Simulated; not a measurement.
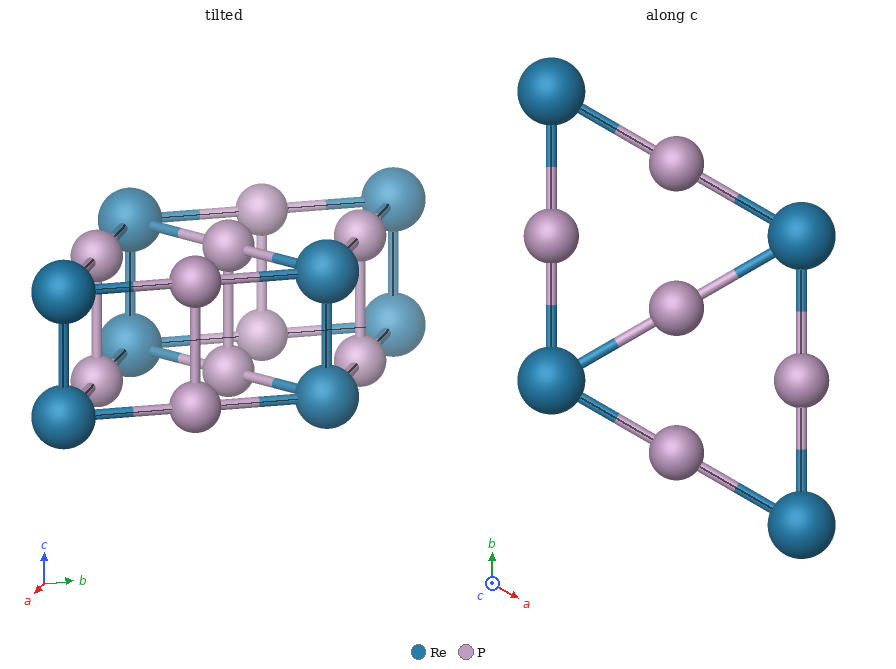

Structure drawing (ball-and-stick), viewed slightly off an axis and along the c axis. The parallelepiped is the conventional unit cell. Cell: a = 5.21 Å, b = 5.21 Å, c = 2.47 Å, α = 90.00°, β = 90.00°, γ = 120.00°.

Starting structure: a random cell made by a generator, so it need not be a real form of the compound. Earlier steps of the study may have refined or changed the cell and positions. An electronic-structure calculation with the program was run on it.

What can be read from this drawing?

Formula: ReP₃. The structure has P6/mmm (No. 191) symmetry and a primitive hexagonal lattice. One cell contains 1 Re, 3 P, 4 atoms in all. Coordination numbers (contacts within bonding distance): Re 8 and P 4.

Run with DFT PBE, scalar-relativistic, plane waves, PAW and these settings: E_cut = 420 eV, Brillouin-zone sampling on a 12×12×18 mesh, Gaussian smearing of 0.1 eV, no spin polarisation.

Is the electronic structure metallic or gapped?

A metal: bands cross the Fermi level.

What net charge does each kind of atom have (Bader)?

Re +0.32 e; P -0.11 e.

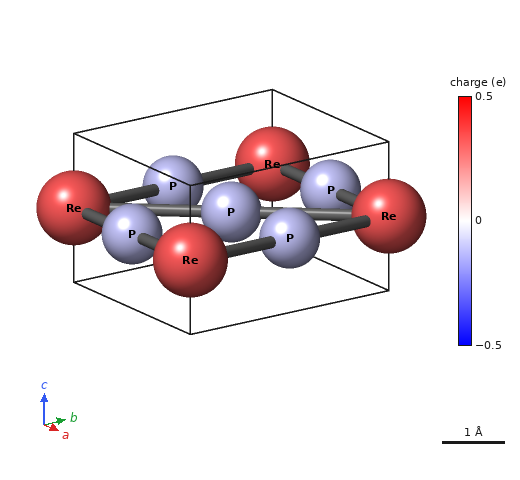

The atoms coloured by those charges. The run's cell of 4 atoms is drawn, so axes and origin can differ from the first picture.

Is the structure relaxed at this level of theory?

Yes. All forces vanish to within 0.01 eV/Å. The pressure is 0.0 GPa, close to zero.

Timing: the PBE single point behind this (4 atoms in its input) took 51 s on one thread of Arm Neoverse V1, with a peak memory of 0.54 GiB. Launch command: `dft run input.yaml --threads 1 --pin off --max-ram 2560MiB --backend cpu --events-out ev --progress --plain --runs-dir out`. The host was shared with other jobs. The program was a development build.
